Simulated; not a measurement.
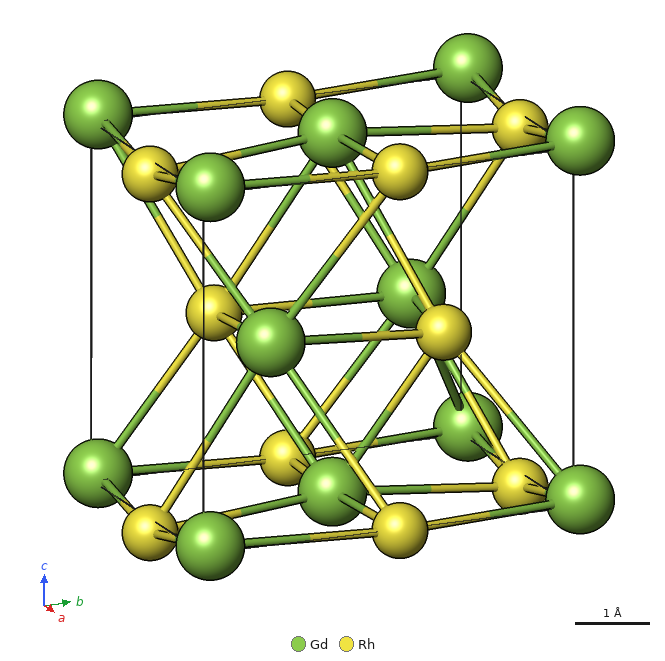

Ball-and-stick drawing of the structure, looking slightly off an axis. The wireframe shows the simulation cell.

```cif
data_structure
_symmetry_space_group_name_H-M 'P 1'
_symmetry_Int_Tables_number 1
_cell_length_a 5.9422
_cell_length_b 6.0111
_cell_length_c 4.9282
_cell_angle_alpha 89.433
_cell_angle_beta 89.992
_cell_angle_gamma 108.799
_cell_volume 166.63
loop_
_atom_site_label
_atom_site_type_symbol
_atom_site_fract_x
_atom_site_fract_y
_atom_site_fract_z
_atom_site_occupancy
Gd1 Gd 0.01677 0.01284 0.02225 1
Gd2 Gd 0.49147 0.50241 0.00368 1
Gd3 Gd 0.75348 0.25601 0.50503 1
Gd4 Gd 0.25706 0.78642 0.47152 1
Rh1 Rh 0.24045 0.25852 0.48294 1
Rh2 Rh 0.73897 0.72779 0.46916 1
Rh3 Rh 0.51639 0.00182 0.95918 1
Rh4 Rh 0.03715 0.51914 0.00384 1
```

Method used: DFT, PAW plane waves, PBE+U. It ran with plane waves up to 420 eV, a 3×3×4 k-point grid, Fermi-Dirac smearing of 0.1 eV, U_eff = 6.89 eV on Gd f, collinear spins.

Q: What moments result, and how are they ordered?

A: In the lowest state found: ferromagnetic (within this cell). Site moments: 4 Gd +7.0 to +7.1 μB. The net spin moment of the whole cell is 28.5 μB, including what lies between the atoms and on sites without an arrow.

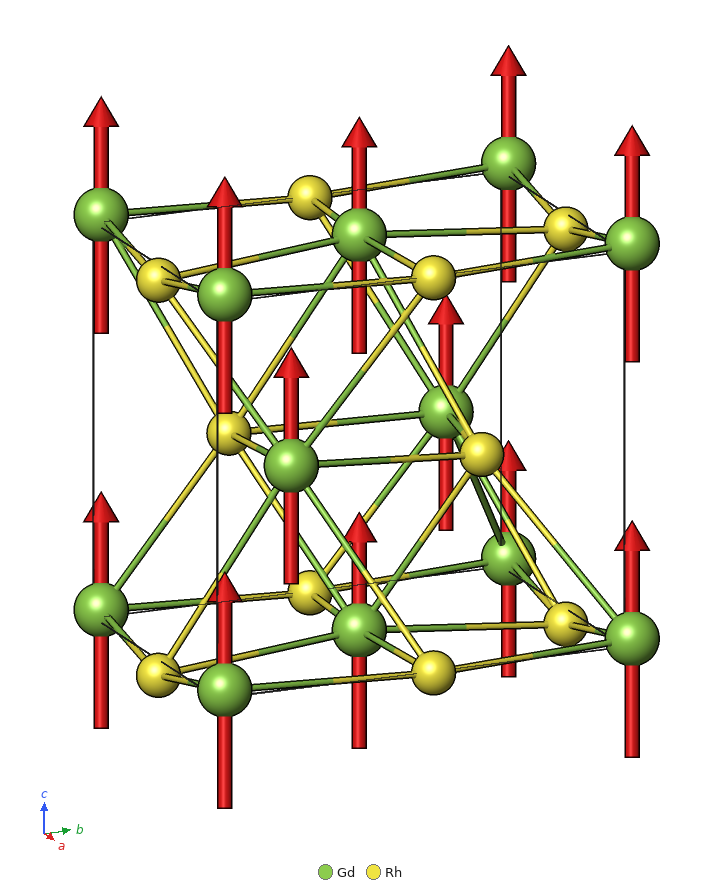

Arrows are the site magnetic moments above 0.25 μB; longer means larger, and red and blue are up and down (without spin-orbit coupling the axis itself is arbitrary).

Note that this is a known structure type with the cell strained and the atoms shaken on purpose, and that it hasn't been relaxed. It was run through an electronic-structure code as a DFT input.

At this level of theory the cell isn't at rest (force components up to 1.2 eV/Å), so its distances can differ from those at equilibrium, the more so the softer the solid, and its magnetic state may change on relaxation.

Time and hardware: the run behind this (8 atoms in its input) took 86 s of wall time on 2 threads (processor not recorded). The program was a development build.
